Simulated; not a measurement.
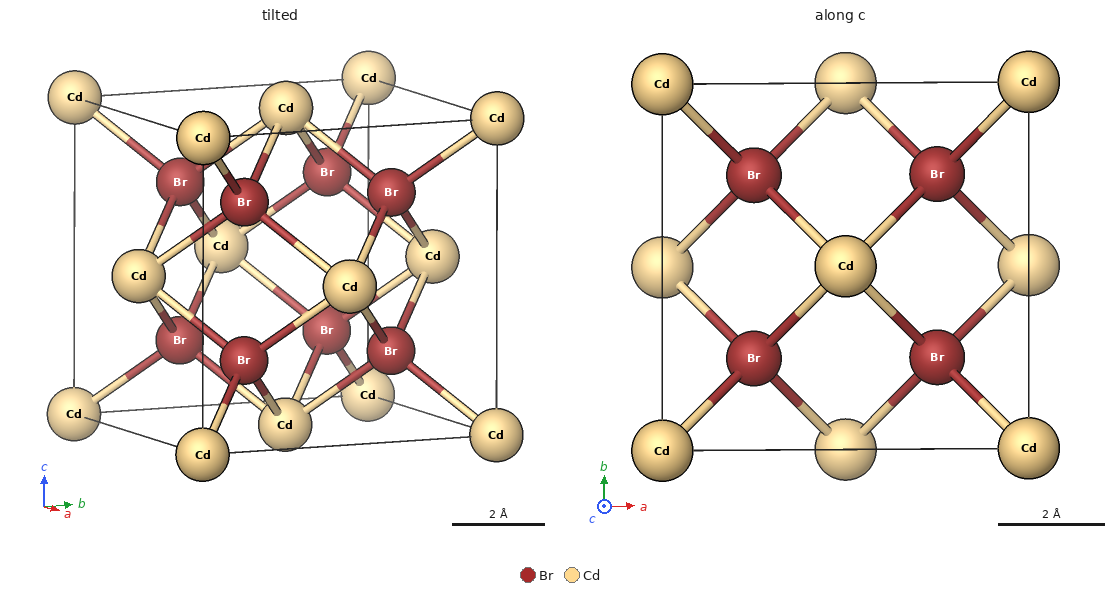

We look at a ball-and-stick model of the crystal slightly off an axis and along the c axis. Atoms at the boundary of the drawn cell (a repeat of the simulation cell) (the box) are drawn once for each face, edge or corner they touch.

CdBr2, a = 6.964 Å, b = 6.964 Å, c = 6.964 Å, α = 89.63°, β = 89.63°, γ = 89.63°. Strictly the space group is R-3m (No. 166, within 0.01 Å). It is a distorted form of a face-centred cubic structure, space group Fm-3m (No. 225) within 0.25 Å: fluorite (CaF₂ type). The structure comes from a structure type filled with these elements by a generator (whether the compound takes this form wasn't checked). The cell was then strained or its atoms displaced on purpose. An electronic-structure calculation with the program was run on it.

This one geometry was computed with an electronic-structure code (DFT, plane waves, PAW) at three levels of theory: HSE06, r2SCAN and PBE. It was relaxed with r2SCAN and then strained.

### How does the band gap change with the level of theory?

PBE: a gap of 0.29 eV, indirect; r2SCAN: a gap of 0.90 eV, indirect; HSE06: a gap of 1.38 eV, indirect.

### Collect the results in a table.

| level | cutoff (eV) | k-mesh of the run's cell | gap (eV) | pressure (GPa) |
| --- | --- | --- | --- | --- |
| HSE06 | 420 | 4×4×4 | 1.38 | -0.4 |
| r2SCAN | 500 | 6×6×6 | 0.90 | -0.4 |
| PBE | 420 | 6×6×6 | 0.29 | 0.8 |

Gaps are taken on the k-mesh or band path of each run.

Wall times with 3 atoms in the input: PBE single point, 1 s; r2SCAN single point, 2.5 s; HSE06 single point, 18 s. They ran on 4 threads (processor not recorded). The times give a sense of scale, and aren't a controlled comparison. The program was a development build.
